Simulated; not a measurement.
**BN: a failed or faulty run and its cure**

System: BN (2 atoms in the cell).
Method of run A: DFT, PBE, plane waves, PAW, no spin polarisation.

The structure was built on a prototype by a generator. Some settings of this run were made unusual or wrong on purpose. The geometry comes from this level: r2SCAN. Text and figures count atoms from 1; the logs count them from 0 in places.

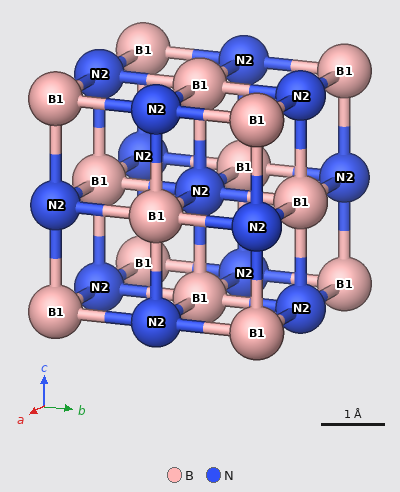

Figure 1. The structure (ball-and-stick view of the cell 4 times as large as that of the calculation, set on its symmetry axes, seen slightly off an axis; atoms are numbered from 1 in the order of the input). Near neighbours in the crystal (not all of them lie inside the picture): B has 6 N at 1.75 Å; N has 6 B at 1.75 Å.

### Input file, run A
```yaml
crystal:
  lattice:
    - [0.0, 1.745825935, 1.745825935]
    - [1.745825935, 0.0, 1.745825935]
    - [1.745825935, 1.745825935, 0.0]
  atoms:
    - { symbol: B, position: [0.0, 0.0, 0.0] }
    - { symbol: "N", position: [0.5, 0.5, 0.5] }
kpoints:
  mp_grid: { grid: [8, 8, 8] }
hamiltonian:
  xc: pbe
scf:
  occupations: { method: fixed }
  n_extra_bands: 4
  max_iter: 75
output:
  forces: true
  stress: true
  eigenvalues: true
basis:
  ecutwfc: 160
```

Command:
```bash
dft run input.yaml --threads 4 --pin off --max-ram 3686MiB --backend cpu --events-out ev --progress --plain --runs-dir out
```

Hardware: 4 threads of Arm Neoverse V1, 24 GiB of memory available, shared host.

### Output, shortened to warnings, some set-up lines, iterations and results (run A)
```
Warning: basis.ecutwfc = 160 eV is below the records' recommended 420 eV, and the density's cutoff is lower with it unless basis.ecutrho_ratio is high enough to keep the records' density cutoff: compare with a run at a higher cutoff
Basis set: ecut = 160 eV, 59 PW (Γ), exchange–correlation on 24×24×24 points (8 copies of the dense FFT grid, shifted against one another)
Symmetry: 48 space group operations
k-points: 29 of 512
Initial density: superposition of atomic densities (neutral atoms: chi_scale 0, normalization atom), corrected by the library's trained network
[...]
SCF iter   1: F=—  HF=-530.942846 eV  |F-HF|=—  |Δ(HF+E_count)|=         —  Δρ=1.66e-1  dr2=1.39e0  ethr=1.77e-3  ⟨swp⟩=3.1  Hψ=1215  notcnv=0  defer=6
SCF iter   2: F=—  HF=-530.396788 eV  |F-HF|=—  |Δ(HF+E_count)|=   5.46e-1  Δρ=5.77e-2  dr2=1.27e-1  ethr=1.77e-3  ⟨swp⟩=2.0  Hψ=646  notcnv=0  defer=46
SCF iter   3: F=—  HF=-530.374088 eV  |F-HF|=—  |Δ(HF+E_count)|=   2.27e-2  Δρ=2.63e-2  dr2=2.00e-2  ethr=1.58e-3  ⟨swp⟩=2.0  Hψ=286  notcnv=0  defer=47
SCF iter   4: F=—  HF=-530.371115 eV  |F-HF|=—  |Δ(HF+E_count)|=   2.97e-3  Δρ=1.19e-3  dr2=7.59e-5  ethr=2.50e-4  ⟨swp⟩=3.0  Hψ=390  notcnv=0  defer=54
SCF iter   5: F=—  HF=-530.371095 eV  |F-HF|=—  |Δ(HF+E_count)|=   1.94e-5  Δρ=9.07e-5  dr2=5.65e-7  ethr=9.49e-7  ⟨swp⟩=1.1  Hψ=240  notcnv=0  defer=24
SCF iter   6: F=-530.371095 eV  HF=-530.371095 eV  |F-HF|=1.25e-9  |Δ(HF+E_count)|=   9.12e-9  Δρ=5.89e-6  dr2=1.22e-9  ethr=1.25e-9  ⟨swp⟩=5.7  Hψ=1106  notcnv=0
SCF 1 converged in 6 iterations: F = -530.371095 eV  dr2 = 1.22e-9
SCF converged after 6 iterations
Free energy (F): -530.371095 eV
Harris-Foulkes:  -530.371095 eV  (|F-HF|=1.25e-9)
Internal energy: -530.371095 eV  (E = F + TS)
E sigma→0 (E₀):  -530.371095 eV
Fermi energy:    15.440286 eV
--- Per-component energies (eV) ---
  E_band       = 49.156531
  E_kinetic    = 188.174678
  E_local      = -107.219148  (includes V_loc(G=0)·N_el)
  E_nonlocal   = 44.633926
  E_hartree    = 30.272509
  E_xc         = -97.451071
  E_vxc        = -121.599510  (∫ρ·V_xc dr)
  E_paw        = -199.943590  (= ΣΔE_a)
  E_vpaw       = -15.388404  (= ΣTr[D̂ρ^β])
  E_aug_tail   = 0.009961  (compensation charges beyond the density's cutoff)
  E_ewald      = -388.848362
  E_smearing   = -0.000000  (= −TS)
  E_closure    = 0.000000  (closes the sum)
  Σ components = -530.371095   (vs F -530.371095, Δ=0.00e0)
--- Forces (eV/Å), atoms counted from 1 ---
  atom   1  B     -0.00000000     0.00000000     0.00000000
  atom   2  N      0.00000000     0.00000000     0.00000000
  max |Σ_I F_I| component: 5.59e-30 eV/Å
--- Stress (GPa, compression-positive) ---
       76.784414      -0.000000      -0.000000
        0.000000      76.784414      -0.000000
        0.000000       0.000000      76.784414
  P = ⅓ Tr σ = 76.7844 GPa (767.844 kbar)
```

Question: What should be changed in this input?

Answer: Some settings of this run were drawn to be unusual or wrong. It converged; results that depend on the unusual settings are not reference values. The program warns: the cutoff is below the recommended one.

A run of the same system that converges differs from this input as follows (lines with − go, lines with + come):
```diff
-  max_iter: 75
-basis:
-  ecutwfc: 160
```

### Output, shortened to warnings, some set-up lines, iterations and results (run B)
```
Basis set: ecut = 420 eV, 181 PW (Γ), exchange–correlation on 36×36×36 points (8 copies of the dense FFT grid, shifted against one another)
Symmetry: 48 space group operations
k-points: 29 of 512
Initial density: superposition of atomic densities (neutral atoms: chi_scale 0, normalization atom), corrected by the library's trained network
[...]
SCF iter   1: F=—  HF=-538.769736 eV  |F-HF|=—  |Δ(HF+E_count)|=         —  Δρ=1.36e-2  dr2=1.59e-2  ethr=1.77e-3  ⟨swp⟩=3.8  Hψ=1342  notcnv=0  defer=52
SCF iter   2: F=—  HF=-538.766454 eV  |F-HF|=—  |Δ(HF+E_count)|=   3.28e-3  Δρ=4.48e-3  dr2=1.45e-3  ethr=1.99e-4  ⟨swp⟩=2.4  Hψ=555  notcnv=0  defer=55
SCF iter   3: F=—  HF=-538.766139 eV  |F-HF|=—  |Δ(HF+E_count)|=   3.16e-4  Δρ=1.22e-3  dr2=4.95e-5  ethr=1.81e-5  ⟨swp⟩=2.6  Hψ=373  notcnv=0  defer=55
SCF iter   4: F=—  HF=-538.766286 eV  |F-HF|=—  |Δ(HF+E_count)|=   1.47e-4  Δρ=6.94e-5  dr2=2.39e-7  ethr=6.19e-7  ⟨swp⟩=2.0  Hψ=373  notcnv=0  defer=34
SCF iter   5: F=-538.766286 eV  HF=-538.766286 eV  |F-HF|=5.80e-9  |Δ(HF+E_count)|=   2.46e-7  Δρ=9.27e-6  dr2=1.83e-9  ethr=2.99e-9  ⟨swp⟩=2.4  Hψ=351  notcnv=0  defer=34
SCF iter   6: F=-538.766286 eV  HF=-538.766286 eV  |F-HF|=4.66e-12  |Δ(HF+E_count)|=   6.31e-9  Δρ=5.10e-7  dr2=1.45e-11  ethr=2.29e-11  ⟨swp⟩=3.1  Hψ=1112  notcnv=0
SCF 1 converged in 6 iterations: F = -538.766286 eV  dr2 = 1.45e-11
SCF converged after 6 iterations
Free energy (F): -538.766286 eV
Harris-Foulkes:  -538.766286 eV  (|F-HF|=4.66e-12)
Internal energy: -538.766286 eV  (E = F + TS)
E sigma→0 (E₀):  -538.766286 eV
Fermi energy:    14.510146 eV
--- Per-component energies (eV) ---
  E_band       = 46.995852
  E_kinetic    = 183.545668
  E_local      = -126.206911  (includes V_loc(G=0)·N_el)
  E_nonlocal   = 55.883915
  E_hartree    = 35.754615
  E_xc         = -93.071709
  E_vxc        = -115.923765  (∫ρ·V_xc dr)
  E_paw        = -205.823596  (= ΣΔE_a)
  E_vpaw       = -21.812416  (= ΣTr[D̂ρ^β])
  E_aug_tail   = 0.000094  (compensation charges beyond the density's cutoff)
  E_ewald      = -388.848362
  E_smearing   = -0.000000  (= −TS)
  E_closure    = 0.000000  (closes the sum)
  Σ components = -538.766286   (vs F -538.766286, Δ=0.00e0)
--- Forces (eV/Å), atoms counted from 1 ---
  atom   1  B     -0.00000000     0.00000000    -0.00000000
  atom   2  N      0.00000000    -0.00000000     0.00000000
  max |Σ_I F_I| component: 7.99e-30 eV/Å
--- Stress (GPa, compression-positive) ---
        3.881470      -0.000000       0.000000
       -0.000000       3.881470      -0.000000
        0.000000      -0.000000       3.881470
  P = ⅓ Tr σ = 3.8815 GPa (38.815 kbar)
```

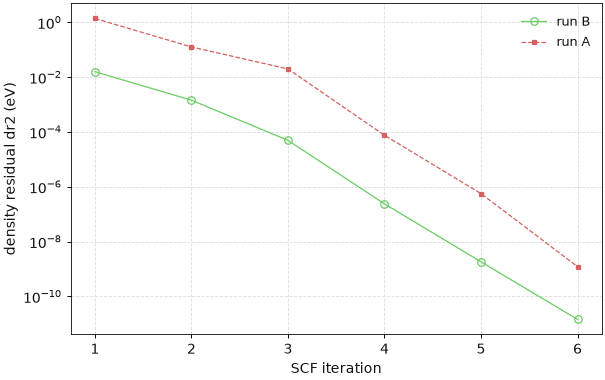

Figure 2. Convergence of the two runs: density residual dr2 against the SCF iteration. Run B takes 6 iterations in all, and run A takes 6.

### The two runs side by side

```tsv
quantity	run A	run B
outcome	converged	converged
free energy per atom (eV)	−265.1855	−269.3831
gap on the mesh (eV)	0.47	1.34
pressure (GPa)	76.78	3.88
largest force (eV/Å)	0.000	0.000
SCF iterations	6	6
irreducible k-points	29	29
plane waves at Γ	59	181
```

The free energy of run B is 4197.6 meV per atom lower, which comes mainly from the change of cutoff or grids; a solver setting shouldn't move a converged energy. The gap on the mesh goes from 0.47 to 1.34 eV. The pressure goes from 76.78 to 3.88 GPa. More plane waves can only lower the energy of a fixed Hamiltonian, so the higher cutoff gives the lower value. The number of SCF iterations is the same. The plane waves at Γ go from 59 to 181.

Time and hardware: of two timed runs behind this (inputs of 2 atoms), the shorter took 0.17 s of wall time and the longer 0.23 s, on 4 threads of Arm Neoverse V1. Among them: PBE single point, 0.23 s. The machines were shared with other jobs. The program was a development build.
